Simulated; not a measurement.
System: K2Se.

The calculation's input:

```
crystal:
  lattice:
    - [0.0480062317, 3.8404985352, 3.8404985352]
    - [3.8404985352, 0.0480062317, 3.8404985352]
    - [3.8885047669, 3.8885047669, 0.0]
  atoms:
    - { symbol: Se, position: [0.0, 0.0, 0.0] }
    - { symbol: K, position: [0.2476154312, 0.2476154312, 0.2523845688] }
    - { symbol: K, position: [0.7523845688, 0.7523845688, 0.7476154312] }
kpoints:
  mp_grid: { grid: [6, 6, 6] }
  band_path:
    path:
      - [0.0, 0.0, 0.0]
      - [0.5, 0.0, 0.5]
      - [0.625, 0.25, 0.625]
      - [0.375, 0.375, 0.75]
      - [0.5, 0.5, 0.5]
      - [0.5, 0.25, 0.75]
      - [0.5, 0.5, 0.0]
    npoints: 1
hamiltonian:
  xc: pbe
scf:
  occupations: { method: fermi_dirac, width: 0.02 }
  n_extra_bands: 4
output:
  forces: true
  stress: true
  eigenvalues: true
  write_density: true
  write_potential: true
  elf: true
  volumetric_format: npy
```

Launched as:

```sh
dft run input.yaml --threads 4 --pin off --max-ram 4608MiB --backend cpu --events-out ev --progress --plain --runs-dir out
```

Below, planes, directions and counts refer to the conventional cell (a = 5.36 Å, b = 5.50 Å, c = 7.68 Å, α = 90.00°, β = 90.00°, γ = 90.00°).

Space group Immm; started from the antifluorite prototype, which need not be the ambient phase; changed on purpose from its base cell (shear xy strain +2.5%).

Computed with DFT, PBE, plane waves, PAW.

**What will maps of the valence pseudo-density and electron localisation function show?**

K–Se (3.31 Å): the density is about 0.1 e/Å³ at the midpoint, with its minimum of 0.09 e/Å³ about 1.5 Å from K; the ELF is about 0.20 at the midpoint and 0.05 at its lowest between the atoms; a closed-shell, largely ionic contact.

**Does the calculation make it a metal, or give it a gap?**

It is gapped, with a Kohn–Sham gap of 2.1 eV on the k-point mesh, an upper bound to the gap of this method.

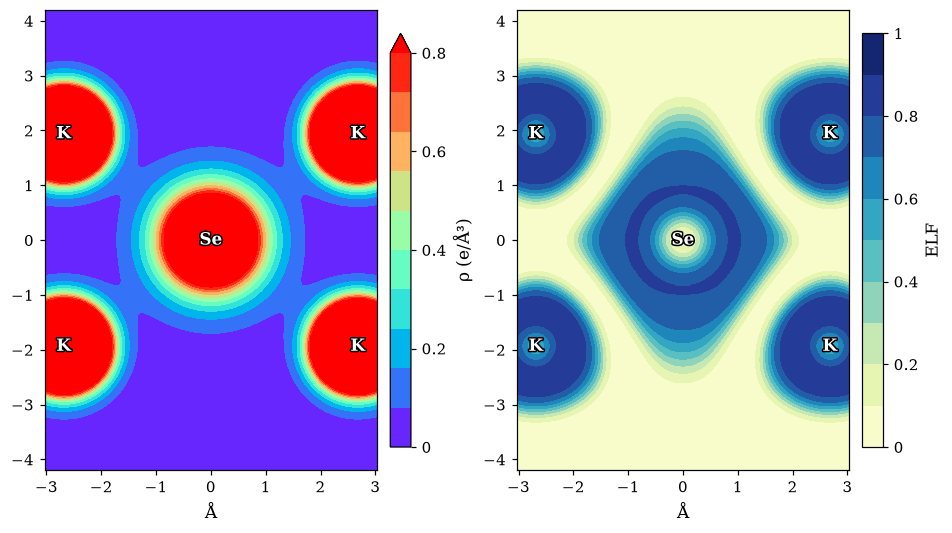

Computed valence pseudo-density and electron localisation function on the (010) plane of the conventional cell, in this order. 

The density is the valence pseudo-density of a PAW calculation; it isn't the true density close to the nuclei.

Time and hardware: the PBE single point behind this (3 atoms in its input) needed 2.2 s of wall time on 4 threads of Arm Neoverse V2, with a peak memory of 0.44 GiB. The host was shared, and the program was a development build.
